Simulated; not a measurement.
System: antifluorite-type K₂Se, space group Fm-3m, 3 atoms in the primitive cell, relaxed with r2SCAN; cubic a = 7.681 Å. Starting point: PBE, built-in PAW set, no spin polarisation, no spin-orbit coupling, 4×4×4 k mesh, 420 eV cutoff, fixed occupations. Many-body step: G0W0 with empty bands 338, screening cutoff 120 eV and frequency treatment contour deformation.

In PBE the smallest gap over these k points is 2.15 eV, with direct gaps of 2.28 eV at Γ, 3.37 eV at X and 3.64 eV at W.

Question: What does G0W0 give?

Answer: Over the k points that were corrected, the smallest gap goes from 2.15 eV in PBE (X to Γ) to 3.64 eV in G0W0 (X to Γ), a change of +1.49 eV (+70 %). Counted from the valence top, the lowest empty level moves by +1.49 eV at Γ, +1.55 eV at X and +1.59 eV at W; over the 8 points that were corrected the shifts run from +1.49 to +1.71 eV: a spread of 0.22 eV on a mean of 1.58 eV, so one scissor shift describes this level only roughly. Only two empty levels a point were corrected, so a higher one could drop under them. The quasiparticle weight (renormalisation factor) lies between 0.74 and 0.82 for the top filled and first empty levels.

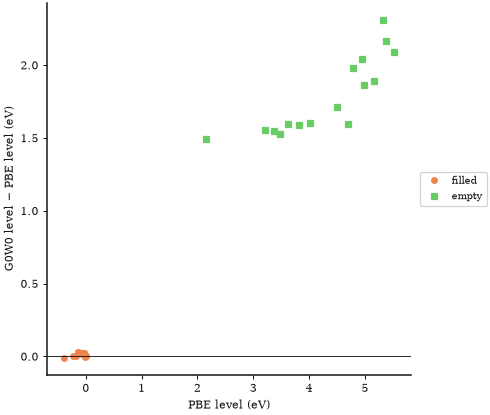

Change of each level from PBE to G0W0 against its PBE energy, both sets counted from their own valence top.

```csv
k point,PBE direct gap (eV),G0W0 direct gap (eV)
Γ,2.28,3.74
X,3.37,4.92
W,3.64,5.23
```

Spin-orbit coupling is left out, which matters for Se. The k mesh is thin for GW. The cell was built by a generator and needn't be a form met in nature. Bands, cutoffs and mesh are finite, so these values aren't at the basis limit.

The run behind this (3 atoms in its input) took 2.1 min of wall time on 2 threads of Arm Neoverse V1, with a peak memory of 0.74 GiB. Command: `dft run input.yaml --threads 2 --pin off --max-ram 2211MiB --backend cpu --events-out ev --progress --plain --runs-dir out`. The host was shared, so the time is rough. The program was a development build.
